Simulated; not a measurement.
## Electronic structure of AlGaO₃ in real space

```cif
data_structure
_symmetry_space_group_name_H-M 'P 1'
_symmetry_Int_Tables_number 1
_cell_length_a 4.9290
_cell_length_b 4.9290
_cell_length_c 13.3999
_cell_angle_alpha 90.000
_cell_angle_beta 90.000
_cell_angle_gamma 120.000
_cell_volume 281.94
loop_
_atom_site_label
_atom_site_type_symbol
_atom_site_fract_x
_atom_site_fract_y
_atom_site_fract_z
_atom_site_occupancy
Al1 Al 0.66667 0.33333 0.98449 1
Al2 Al 0.00000 0.00000 0.65115 1
Al3 Al 0.33333 0.66667 0.31782 1
Al4 Al 0.66667 0.33333 0.68218 1
Al5 Al 0.00000 0.00000 0.34885 1
Al6 Al 0.33333 0.66667 0.01551 1
Ga1 Ga 0.00000 0.00000 0.85938 1
Ga2 Ga 0.33333 0.66667 0.52604 1
Ga3 Ga 0.66667 0.33333 0.19271 1
Ga4 Ga 0.33333 0.66667 0.80729 1
Ga5 Ga 0.66667 0.33333 0.47396 1
Ga6 Ga 0.00000 0.00000 0.14062 1
O1 O 0.31021 0.01089 0.74695 1
O2 O 0.64354 0.67756 0.41361 1
O3 O 0.97687 0.34422 0.08028 1
O4 O 0.98911 0.29932 0.74695 1
O5 O 0.32244 0.96598 0.41361 1
O6 O 0.65578 0.63265 0.08028 1
O7 O 0.70068 0.68979 0.74695 1
O8 O 0.03402 0.35646 0.41361 1
O9 O 0.36735 0.02313 0.08028 1
O10 O 0.02313 0.65578 0.91972 1
O11 O 0.35646 0.32244 0.58639 1
O12 O 0.68979 0.98911 0.25305 1
O13 O 0.34422 0.36735 0.91972 1
O14 O 0.67756 0.03402 0.58639 1
O15 O 0.01089 0.70068 0.25305 1
O16 O 0.63265 0.97687 0.91972 1
O17 O 0.96598 0.64354 0.58639 1
O18 O 0.29932 0.31021 0.25305 1
```

Space group R-3; a structure generated by program, which may or may not match a known phase.

These are results of DFT PBE, scalar-relativistic, plane waves, PAW, not measurements.

In a PAW calculation such maps are meaningful between the atoms, not at the nuclei.

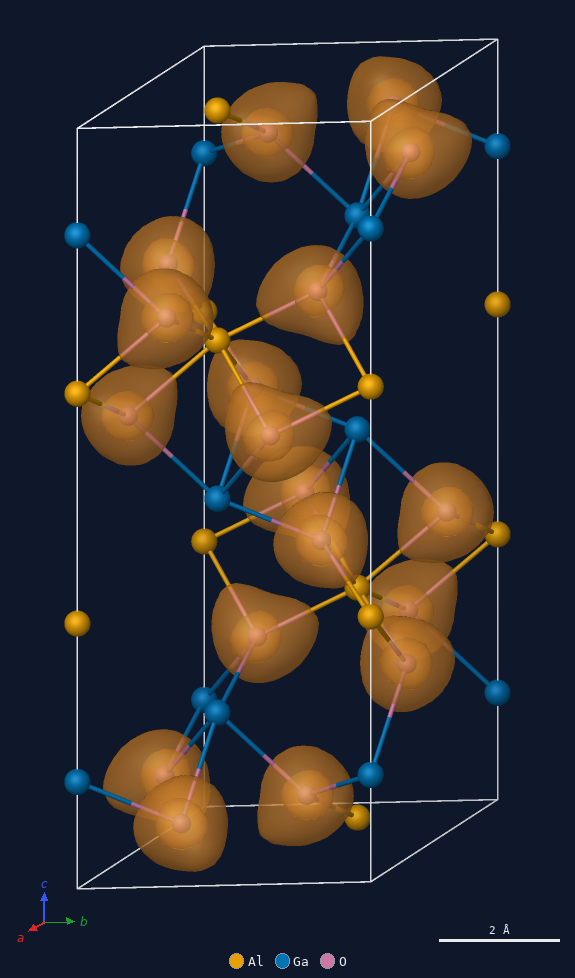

Figure 1. Isosurface of the ELF at 0.75 (orange), seen at an oblique angle. Core shells and regions of very low density are left out. Sticks mark near contacts.

> Describe the localisation domains.

At this value the surface marks out 18 regions on O in which the atom's valence shell and bonds are merged, counted in one cell of 30 atoms. Regions shared between cells count once.


Al–O (1.89 Å): the ELF peaks at about 0.85 in the valence shell of O, 0.7 Å from its nucleus, and is about 0.80 at the midpoint. Ga–O (1.93 Å): the ELF peaks at about 0.80 in the valence shell of O, 0.6 Å from its nucleus, and is about 0.35 at the midpoint.

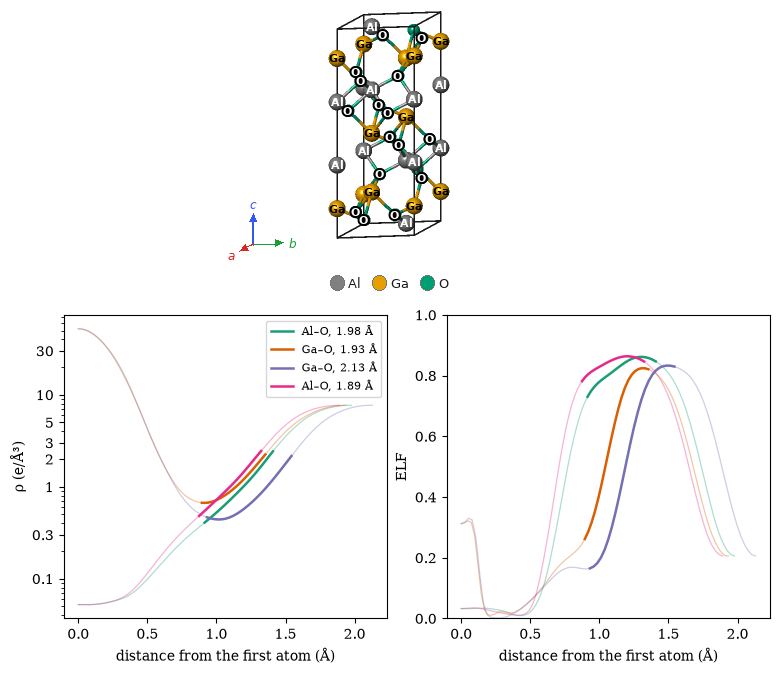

Figure 2. Valence electron density and ELF along straight lines between neighbouring atoms. Thin, pale parts lie inside the atomic spheres. The structure is drawn too.

> Compare the contacts.

Al–O (1.98 Å): the density is about 0.51 e/Å³ at the midpoint; the ELF peaks at about 0.85 in the valence shell of O, 0.7 Å from its nucleus, and is about 0.80 at the midpoint.
Ga–O (1.93 Å): the density is about 0.69 e/Å³ at the midpoint; the ELF peaks at about 0.80 in the valence shell of O, 0.6 Å from its nucleus, and is about 0.35 at the midpoint.
Ga–O (2.13 Å): ρ at the midpoint is about 0.45 e/Å³; the ELF peaks at about 0.85 in the valence shell of O, 0.6 Å from its nucleus, and is about 0.25 at the midpoint (no localised pair shows between them).
Al–O (1.89 Å): ρ at the midpoint is about 0.6 e/Å³; the ELF peaks at about 0.85 in the valence shell of O, 0.7 Å from its nucleus, and is about 0.80 at the midpoint.

> What Bader charges does the calculation give?

Electrons move from Al and Ga towards O. Bader charges: Al +2.54, Ga +1.90 and O −1.48 e.

> Does the calculation make it a metal, or give it a gap?

It is gapped, with a Kohn–Sham gap of 3.8 eV on the k-point mesh (the band edges may lie off the mesh, which would make the gap smaller).

The PBE single point behind this (10 atoms in its input) needed 3.2 min on one thread of Intel Xeon Platinum 8259CL (Skylake/Cascade Lake), with a peak memory of 0.68 GiB. The command was `dft run input.yaml --threads 1 --pin off --max-ram 2560MiB --backend cpu --events-out ev --progress --plain --runs-dir out`. The host was shared, so the time is rough. The program was a development build.
